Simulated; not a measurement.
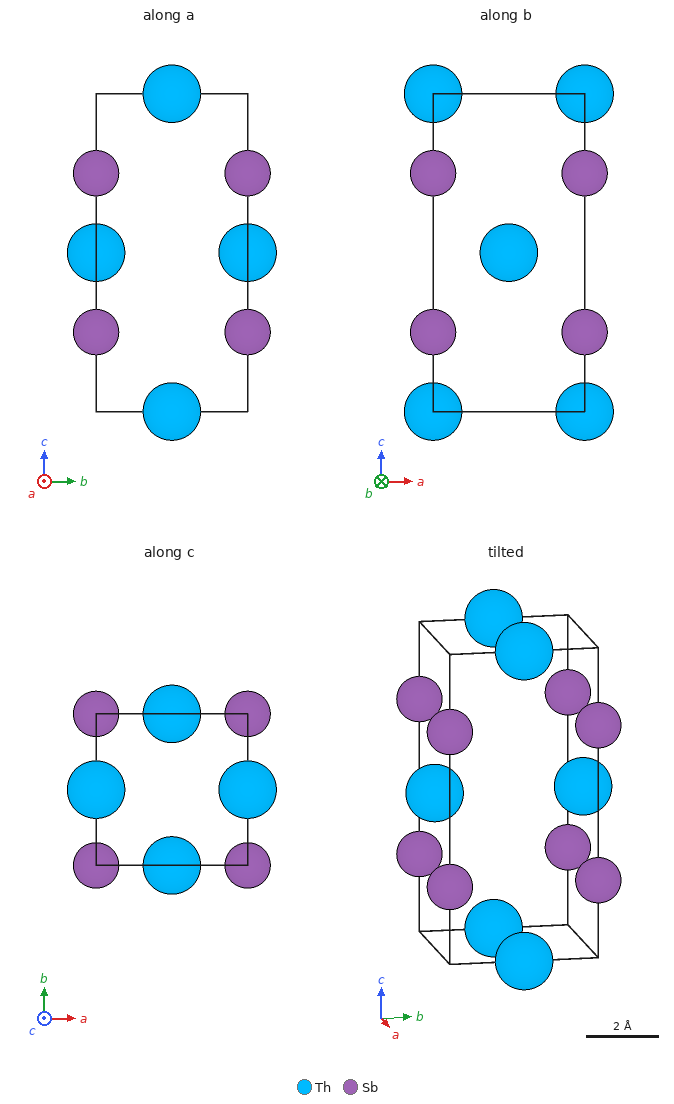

The figure gives a spheres-only picture of the atoms, viewed along the a axis, along the b axis, along the c axis and slightly off an axis. The conventional unit cell is outlined; an atom on or near a face, edge or corner is repeated at each equivalent position.

Lattice parameters: a = 4.264 Å, b = 4.264 Å, c = 8.943 Å, α = 90.00°, β = 90.00°, γ = 90.00°.

### From the views, write a table of Wyckoff sites.

Space group P4_2/mmc (No. 131).
```tsv
atom	site	x	y	z
Th	2c	0.0000	0.5000	0.0000
Sb	2e	0.0000	0.0000	0.2500
```

Origin of the cell: a structure type filled with these elements by a generator (whether the compound takes this form wasn't checked). It was relaxed with DFT PBE, scalar-relativistic, plane waves, PAW under a constraint or pressure on the cell, so some stress remains.

Run time: the PBE fixed-volume relaxation behind this (4 atoms in its input) took 32 s of wall time on 2 threads (processor not recorded). The program was a development build.
